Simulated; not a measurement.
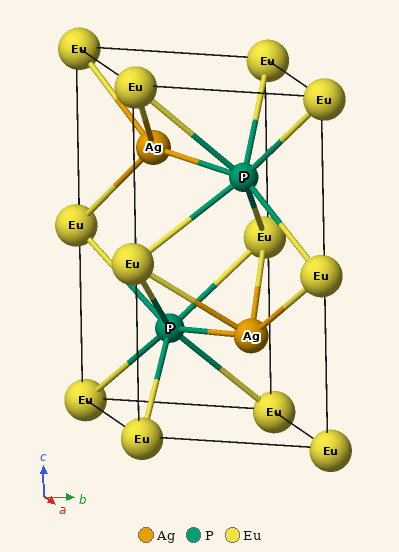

View slightly off an axis, drawn as a ball-and-stick model. The simulation cell is outlined; an atom on or near a face, edge or corner is repeated at each equivalent position.

```xyz
6
Lattice="2.2227 3.7090 -0.1313 -2.2221 3.7086 -0.1115 -0.0362 -0.2571 7.9954" Properties=species:S:1:pos:R:3 pbc="T T T"
Ag    0.0220    2.1408    5.9845
Ag   -0.0727    5.0278    2.0214
P    -0.0990    2.5439    1.8894
P    -0.0102    4.8441    5.6334
Eu    2.0198    3.3952    7.7768
Eu   -2.1993    3.5245    3.8045
```

The numbers come from DFT, PAW plane waves, PBE, using wavefunction cutoff 420 eV, 5×5×3 k-mesh, tetrahedron occupations, collinear spins.

What moments result, and how are they ordered?

Answer. In the lowest state found: ferromagnetic (within this cell). Site moments: 2 Eu +6.7 to +6.8 μB. The net spin moment of the whole cell is 14.0 μB, including what lies between the atoms and on sites without an arrow.

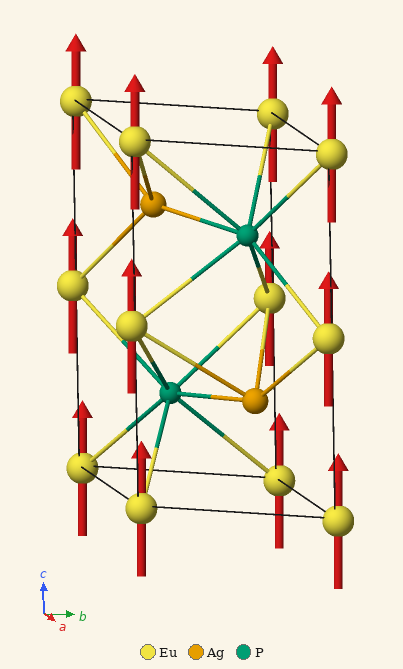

Arrows are the site magnetic moments above 0.25 μB (those induced on non-metal atoms are left out); longer means larger, and red and blue are up and down (without spin-orbit coupling the axis itself is arbitrary).

Where the cell comes from: a known structure type with the cell strained and the atoms shaken on purpose. No relaxation was applied. The program was used for an electronic-structure calculation on it.

Timing: the run behind this (6 atoms in its input) needed 2 min of wall time on one thread (processor not recorded). The program was a development build.
